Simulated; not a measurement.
Given this structure:

Space group P6_3mc (No. 186). a = 3.110 Å, b = 3.110 Å, c = 4.831 Å, α = 90.00°, β = 90.00°, γ = 120.00°
```json
{"atom": "Al", "site": "2b", "symmetry": "3m.", "x": "0.6667", "y": "0.3333", "z": "0.9966"}
{"atom": "N", "site": "2b", "symmetry": "3m.", "x": "0.6667", "y": "0.3333", "z": "0.3854"}
```

Q: Characterise the structure given above.

A: The material is AlN. The symmetry is that of P6_3mc (No. 186), on a primitive hexagonal lattice. It belongs to the family called wurtzite. The cell has 4 atoms, namely 2 Al, 2 N. Al is linked to four N in a tetrahedral arrangement at 1.87 Å. Each N has four Al in a tetrahedral arrangement at 1.87 Å. The bonds build a three-dimensional framework.

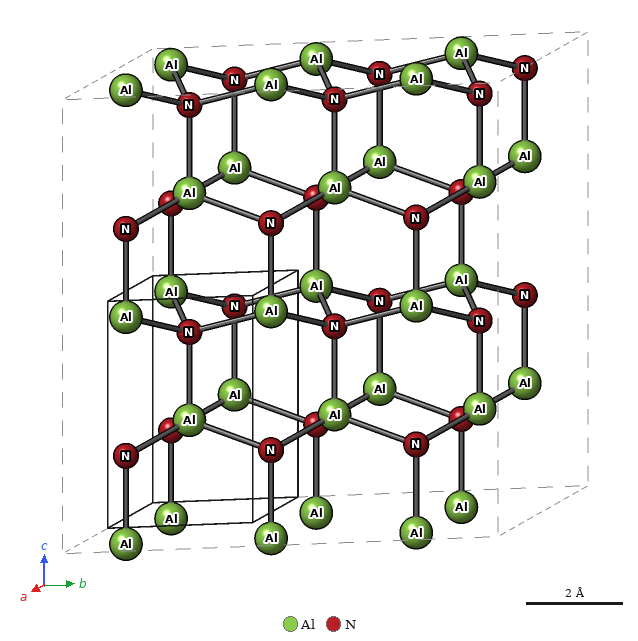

A ball-and-stick rendering, viewed slightly off an axis. Shown are 2×3×2 repeats of the conventional unit cell, one of them outlined in solid lines.

The model was built from a structure as deposited in the Crystallography Open Database. The cell was then strained or its atoms displaced on purpose. The atoms were relaxed in a fixed cell with the program, DFT, PBE, plane-wave PAW, scalar-relativistic.

At this level of theory the cell isn't at rest (compressed, at 10 GPa), so its distances can differ from those at equilibrium, the more so the softer the solid.

Cost: the run behind this (4 atoms in its input) needed 12 s (wall time) on one thread of Intel Xeon Platinum 8259CL (Skylake/Cascade Lake), with a peak memory of 0.43 GiB. Command: `dft run input.yaml --threads 1 --pin off --max-ram 3072MiB --backend cpu --events-out ev --progress --plain --runs-dir out`. The host was shared, so the time is rough. The program was a development build.
